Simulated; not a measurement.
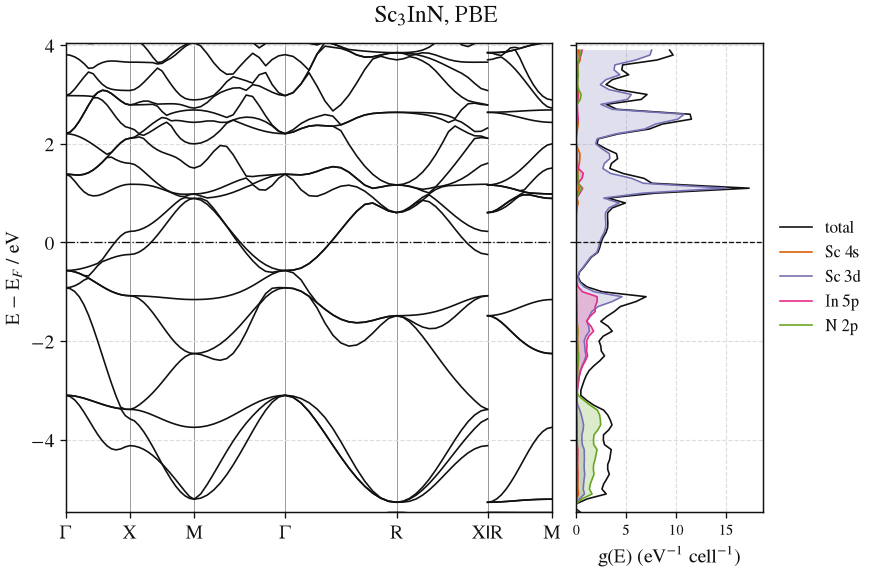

Describe the figure.

Band structure and density of states of Sc$_{3}$InN, space group Pm-3m (No. 221), 5 atoms in the cell. Level of theory: DFT PBE, scalar-relativistic, plane waves, PAW, no spin polarisation, 8×8×8 k mesh, Gaussian smearing of 0.1 eV. Energies are counted from the Fermi level. The partial curves are projected on Löwdin-orthogonalised atomic shells.

A metal: 2 bands cross the Fermi level along this path. Bands cross the Fermi level on Γ–X, X–M, M–Γ, Γ–R and R–X, and not on R–M. At Γ the nearest levels lie 0.57 eV below and 1.39 eV above the Fermi level. The density of states at the Fermi level is about 2.6 per eV and cell (mean within 0.25 eV), or 0.51 per atom.

The structure is an invented one, so it need not be a known or stable phase. The electron count is odd and the run has no spin polarisation, so a magnetic state may lie lower.

The PBE single point behind this (5 atoms in its input) took 40 s of wall time on one thread of AMD EPYC 9R45 (Zen 5), with a peak memory of 0.52 GiB. The host was shared with other jobs. The program was a development build.
